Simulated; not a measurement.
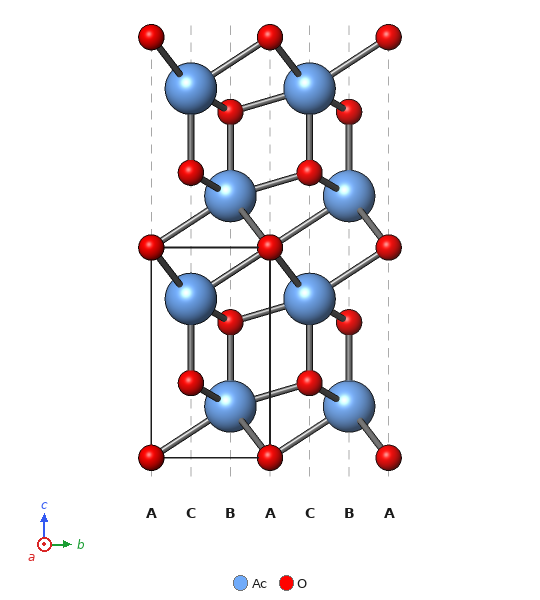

The picture looks along a close-packed row of the hexagonal mesh; c points upwards. The dashed lines mark the three columns A (0, 0), B (1/3, 2/3) and C (2/3, 1/3). The sequence starts with the first layer at or above the cell's origin.

Ac₂O₃ (space group P-3m1, No. 164): the geometry relaxed at fixed volume with DFT PBEsol, scalar-relativistic, plane waves, PAW.

**List the layers of one repeat.**

O(A) – Ac(B) – O(C) – O(B) – Ac(C) (five layers in 6.24 Å).

Heights of the layers:

```json
{"layer": "1", "atoms (column)": "O(A)", "height (Å)": "0.00", "to next (Å)": "1.53"}
{"layer": "2", "atoms (column)": "Ac(B)", "height (Å)": "1.53", "to next (Å)": "0.69"}
{"layer": "3", "atoms (column)": "O(C)", "height (Å)": "2.22", "to next (Å)": "1.80"}
{"layer": "4", "atoms (column)": "O(B)", "height (Å)": "4.02", "to next (Å)": "0.69"}
{"layer": "5", "atoms (column)": "Ac(C)", "height (Å)": "4.72", "to next (Å)": "1.53"}
```

The PBEsol fixed-volume relaxation behind this (5 atoms in its input) took 8.1 s on 8 threads of AMD EPYC 7R13 (Zen 3). The host was shared, so the time is rough. The program was a development build.
